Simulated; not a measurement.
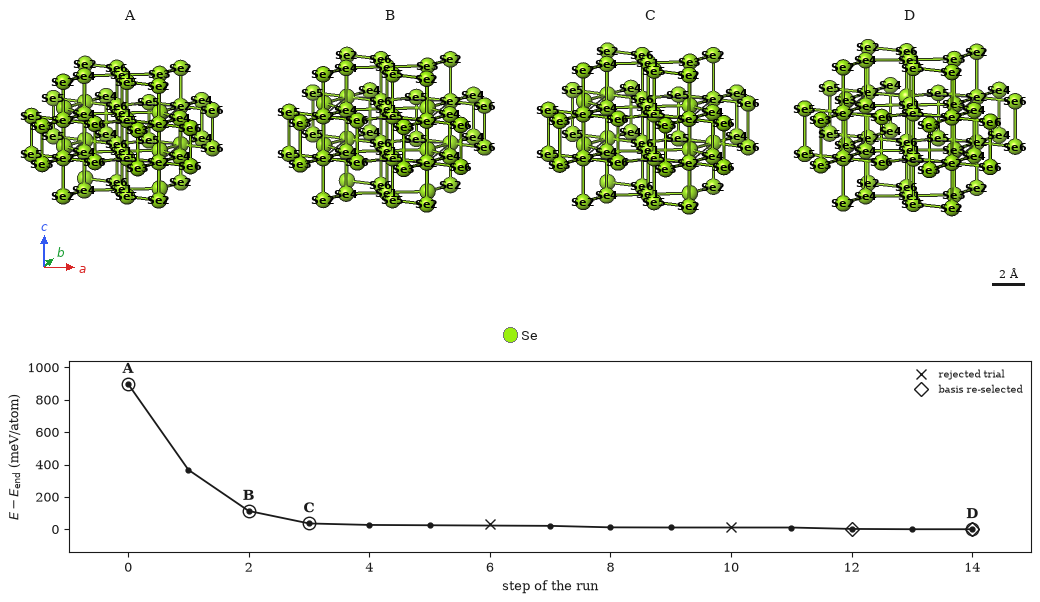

Frames of a relaxation of solid Se (a generated structure, set up in P4/mbm) (coarse preliminary run), marked on the history of the run. The picture is a ball-and-stick view of the cell of the calculation, seen slightly off an axis.

Theory: DFT PBE, scalar-relativistic, plane waves, PAW.

The input:
```yaml
crystal:
  lattice:
    - [6.32152423, 0.0, 0.0]
    - [0.0, 6.32152423, 0.0]
    - [0.0, 0.0, 2.50539978]
  atoms:
    - { symbol: Se, position: [0.5, 0.5, 0.0] }
    - { symbol: Se, position: [0.0, 0.0, 0.0] }
    - { symbol: Se, position: [0.86317998, 0.63682002, 0.0] }
    - { symbol: Se, position: [0.13682002, 0.36317998, 0.0] }
    - { symbol: Se, position: [0.63682002, 0.13682002, 0.0] }
    - { symbol: Se, position: [0.36317998, 0.86317998, 0.0] }
basis:
  ecutwfc: 420
kpoints:
  mp_grid: { grid: [4, 4, 6] }
hamiltonian:
  xc: pbe
scf:
  occupations: { method: gaussian, width: 0.1 }
  lower_state_search: "off"
output:
  forces: true
  stress: true
  eigenvalues: true
relax:
  adjacent_minimum: "off"
  f_tol: 0.04
  max_steps: 70
  cell: { stress_tol: 0.4 }
```

Run as
```bash
dft run input.yaml --threads 1 --pin off --max-ram 2560MiB --backend cpu --events-out ev --progress --plain --runs-dir out
```

Question: What happens along the run?

Answer: The largest moves relative to the cell, 0.18 Å, are those of Se3, Se4, Se5 and Se6. Se6 goes along [1 1 0]. Cell: a = b 6.322 → 7.185 Å (+13.7 %), c 2.505 → 2.975 Å (+18.7 %). Volume +53.4 %. Among the contacts that change: Se1–Se1 2.505 → 2.975 Å, Se1–Se3 2.453 → 2.869 Å, Se3–Se4 2.446 → 2.413 Å. Bond angles that change, for instance: Se1–Se3–Se2 131.3° → 124.6°, Se1–Se3–Se4 114.4° → 117.7°. The space group stays P4/mbm (No. 127). The energy falls by 898 meV per atom in 10 accepted moves (14 points after the start). The largest force component goes from 0.42 to 0.015 eV/Å. The pressure goes from 48.78 to 0.12 GPa. The line search rejected the trial steps at points 6, 10 of the run, counted from 0. At 2 points the geometry stayed and the basis and grid were re-selected for the new cell (energy shift of 8.7 meV per atom at most each time). Cost: 2.8 min on 1 thread of Arm Neoverse V1 (shared host), peak memory 0.46 GiB. Energy changes below include the shifts from bases selected anew. From step 0 to 2: Se atoms move most (0.02 Å), volume +28.8 %, energy −785 meV per atom. From step 2 to 3: volume +9.2 %, energy −77.2 meV per atom. From step 3 to 14: Se atoms move most (0.21 Å), volume +9.0 %, energy −35.8 meV per atom.

```
step  E − E(0), meV/atom  largest force component, eV/Å  pressure, GPa  volume, Å³/atom                      note
   0                0.00                         0.4156          48.78           16.687                          
   1             -530.47                         0.1808          24.43           19.060                          
   2             -784.57                         0.0354           9.79           21.494                          
   3             -861.77                         0.0791           2.31           23.481                          
   4             -871.04                         0.0984          -0.49           24.570                          
   5             -873.03                         0.1090          -0.49           24.625                          
   6             -863.19                         0.8123           1.91           25.443                  rejected
   7             -876.72                         0.1275          -0.32           24.688                          
   8             -885.95                         0.0020           0.51           25.056                          
   9             -886.83                         0.0480          -0.02           25.327                          
  10             -885.78                         0.0927          -0.44           25.217                  rejected
  11             -887.00                         0.0125           0.30           25.108                          
  12             -895.71                         0.0112           1.07           25.108  same geometry, new basis
  13             -897.53                         0.0146           0.12           25.598                          
  14             -897.56                         0.0146           0.12           25.598  same geometry, new basis
```

Limits of the set-up: the k-point mesh may be coarse for a cell with partly filled bands.
